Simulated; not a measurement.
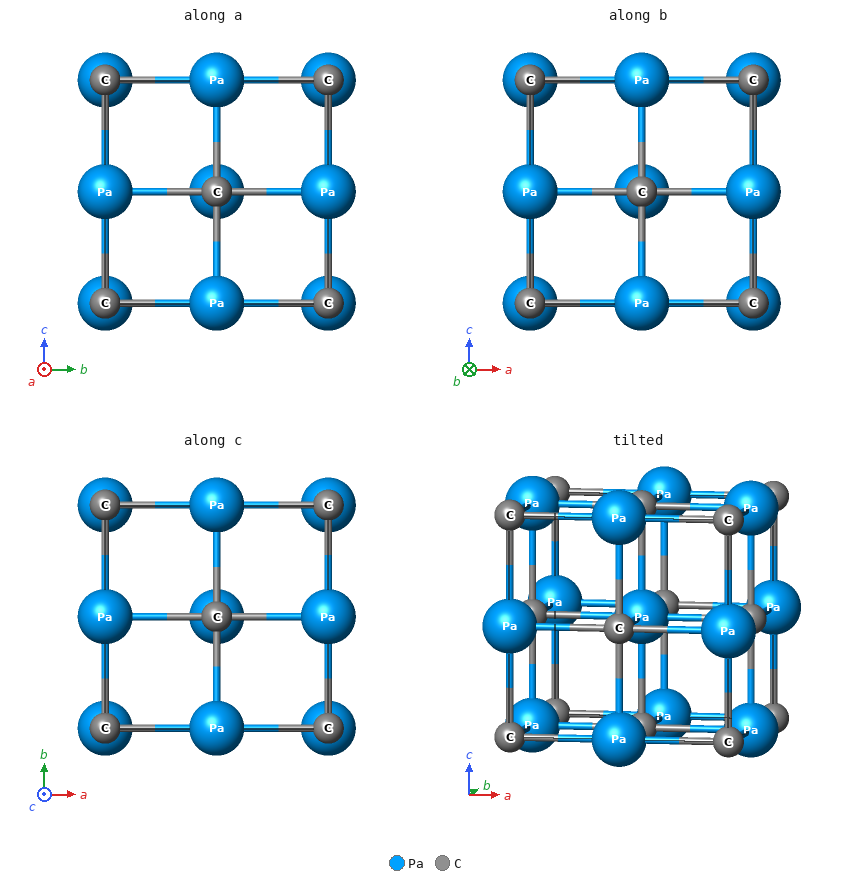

The structure above is drawn in ball-and-stick style and viewed along the a axis, along the b axis, along the c axis and slightly off an axis. The conventional unit cell is drawn as a box.

Lattice parameters: a = 5.1126 Å, b = 5.1126 Å, c = 5.1126 Å, α = 90.000°, β = 90.000°, γ = 90.000°.

Express the structure as a CIF in P1 with every atom of the cell.

```cif
data_structure
_symmetry_space_group_name_H-M 'P 1'
_symmetry_Int_Tables_number 1
_cell_length_a 5.1126
_cell_length_b 5.1126
_cell_length_c 5.1126
_cell_angle_alpha 90.000
_cell_angle_beta 90.000
_cell_angle_gamma 90.000
_cell_volume 133.64
loop_
_atom_site_label
_atom_site_type_symbol
_atom_site_fract_x
_atom_site_fract_y
_atom_site_fract_z
_atom_site_occupancy
Pa1 Pa 0.5000 0.0000 0.0000 1
C1 C 0.0000 0.0000 0.0000 1
Pa2 Pa 0.5000 0.5000 0.5000 1
C2 C 0.0000 0.5000 0.5000 1
Pa3 Pa 0.0000 0.0000 0.5000 1
C3 C 0.5000 0.0000 0.5000 1
Pa4 Pa 0.0000 0.5000 0.0000 1
C4 C 0.5000 0.5000 0.0000 1
```

The starting point was a structure type filled with these elements by a generator (whether the compound takes this form wasn't checked). The cell was then set to another volume. It was run through an electronic-structure code as a DFT input.

Cost: the PBE+U single point behind this (2 atoms in its input) took 3.2 s of wall time on 2 threads of Intel Xeon 6975P-C (Granite Rapids). Launch command: `dft run input.yaml --threads 2 --pin off --max-ram 3072MiB --backend cpu --events-out ev --progress --plain --runs-dir out`. The host was shared, so the time is rough. The program was a development build.
